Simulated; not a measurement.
System: Mg, space group Fd-3m (No. 227).

Structure:
```xyz
2
Lattice="0.0000 3.4851 3.4851 3.4851 0.0000 3.4851 3.4851 3.4851 0.0000" Properties=species:S:1:pos:R:3 pbc="T T T"
Mg    0.8713    0.8713    0.8713
Mg    6.0990    6.0990    6.0990
```

Computed with an electronic-structure code: plane-wave DFT, scalar-relativistic PAW made under PBE with cores redone for the functional, no dispersion; the given relaxed cell is scaled uniformly, energy at zero smearing counts from the unscaled cell, pressure at the given Fermi-Dirac smearing is positive in compression. Level: RPBE, no spin polarisation.

wave cutoff 420 eV; smearing width 0.1 eV; k mesh 9×9×9.

V(given) is 42.33 Å³/atom; the printed pressures vanish at a volume slightly off the minimum of the energy fit, as a finite basis (Pulay stress) and smearing make them.

Describe the result: the energy change per atom and pressure against V/V(given). The V/V(given) takes the values 0.88, 0.92, 0.96, 1.00, 1.04, 1.08, 1.12.

A third-order Birch–Murnaghan fit gives V0 = 42.18 Å³/atom, B0 = 9.88 GPa and B′ = 4.2. The energy change per atom is 22.01 meV at V/V(given) 0.88 and 16.33 meV at 1.12; the lowest computed point is at V/V(given) 1.00 (0.00 meV). The pressure falls from 1.62 GPa at V/V(given) 0.88 to −0.84 GPa at 1.12, and changes sign near 1.00.

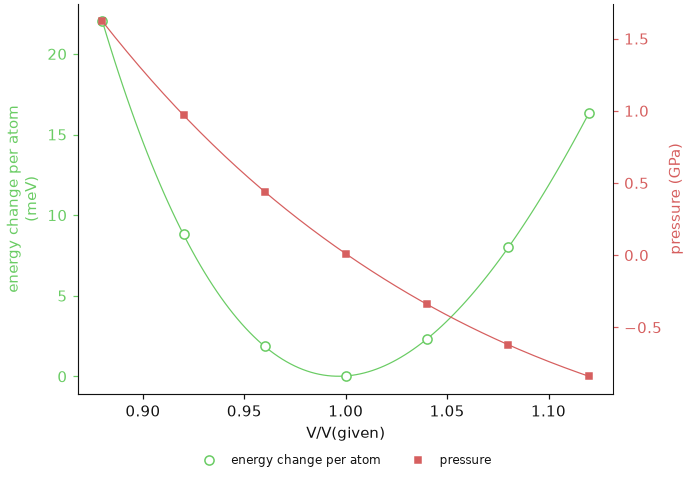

Time and hardware: 7 timed runs behind this (RPBE equation of state; inputs of 2 atoms) took 0.98 to 1.5 s of wall time each (median 1.4 s), on 2 threads (processor not recorded). The program was a development build.
